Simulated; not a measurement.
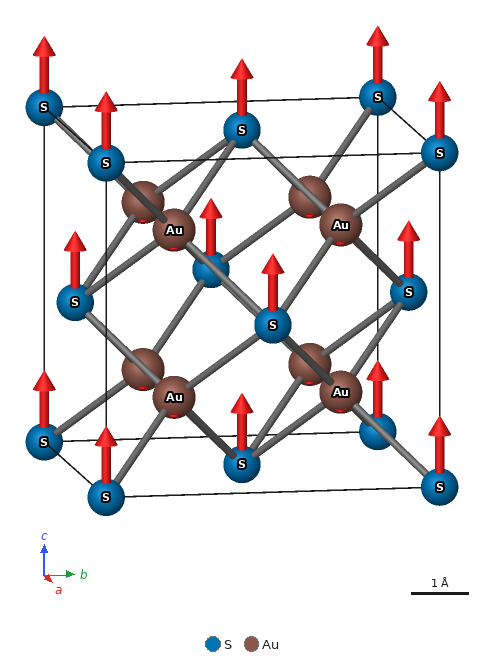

The lowest optical mode of crystalline Au2S (a generated structure) at a fixed volume, space group Fm-3m (No. 225), at the zone centre. The red arrows give the relative displacements of the atoms. The picture is a ball-and-stick view of the conventional cell (4 times the calculation's cell), seen slightly off an axis. Lengths and directions refer to the drawn axes.

Theory: DFT PBE, scalar-relativistic, plane waves, PAW.

Input file:
```yaml
crystal:
  lattice:
    - [0.0, 2.9764, 2.9764]
    - [2.9764, 0.0, 2.9764]
    - [2.9764, 2.9764, 0.0]
  atoms:
    - { symbol: S, position: [0.0, 0.0, 0.0] }
    - { symbol: Au, position: [0.25, 0.25, 0.25] }
    - { symbol: Au, position: [0.75, 0.75, 0.75] }
basis:
  ecutwfc: 420
kpoints:
  mp_grid: { grid: [12, 12, 12] }
hamiltonian:
  xc: pbe
scf:
  occupations: { method: fermi_dirac, width: 0.15 }
output:
  eigenvalues: true
phonons:
  method: dfpt
  eigenvectors: true
```

Command:
```bash
dft run input.yaml --threads 1 --pin off --max-ram 1228MiB --backend cpu --events-out ev --progress --plain --runs-dir out
```

The frequencies depend somewhat on the k-mesh and the smearing.

Q: Is this crystal at a minimum with respect to the drawn distortion?

A: No. This is the T₁u mode (triply degenerate; one member of the set is drawn) at 18.9i meV, the lowest optical level, infrared-active by symmetry. The S sublattice moves against the Au sublattice, along c; the kinetic energy is shared as S 92 %, Au 8 %. The crystal is a metal, so free carriers screen the infrared response. The frequency is imaginary, so the structure is unstable against this distortion. Freezing in the drawn pattern lowers the space group from Fm-3m to I4mm (No. 107).

Cost: the PBE phonon run behind this took 1.9 min of wall time on one thread (processor not recorded). The program was a development build.
